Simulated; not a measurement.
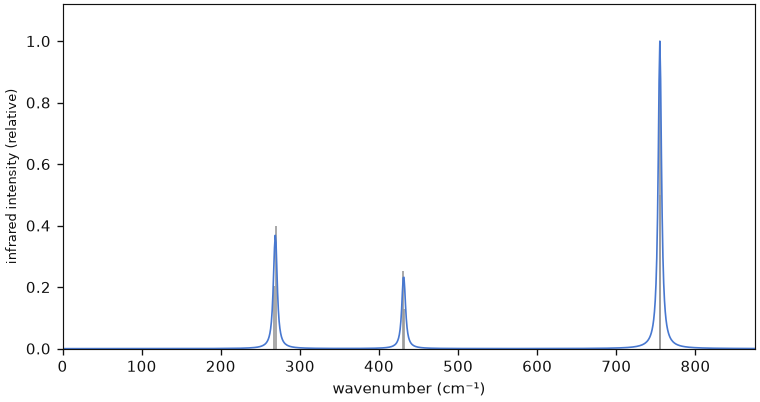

The picture above shows the infrared spectrum of the zone-centre phonons. Lines are broadened by Lorentzians of 5 cm⁻¹ full width; the spectrum is scaled to its strongest line. These are zero-field (TO) frequencies; inactive modes don't show.

Computed with an electronic-structure code: infrared-active and silent optical phonons at the zone centre of an insulator with atoms at rest in the given cell, intensity summed over the level, zero macroscopic field, imaginary frequencies are negative; PAW. Level: PBE, no spin polarisation.

Q: For which of these solids was it computed?
A. LiAlH₄, Aea2 (No. 41), 14.9 Å³/atom
B. LiAlF₄, P6_3mc (No. 186), 23.3 Å³/atom
C. MgS, Pm-3n (No. 223), 28.4 Å³/atom
D. LiBH₄, P1 (No. 1), 8.7 Å³/atom

A: B, LiAlF₄: strongest line at 755.2, highest clear line at 755.2 cm⁻¹. The others give: LiBH₄, strongest line at 2399.0, highest clear line at 2445.2 cm⁻¹; LiAlH₄, strongest line at 1749.5, highest clear line at 1876.2 cm⁻¹; MgS, strongest line at 337.0, highest clear line at 337.0 cm⁻¹.

For MgS, limits of the calculation: response not fully shown to be converged on the k mesh.

Run times: 4 timed runs behind this (PBE phonon) took 5.8 to 35 min of wall time each, on one thread of Arm Neoverse V1. Launch command: `dft run input.yaml --threads 1 --pin off --max-ram 2560MiB --backend cpu --events-out ev --progress --plain --runs-dir out`. The hosts were shared, so the times are rough. The program was a development build.
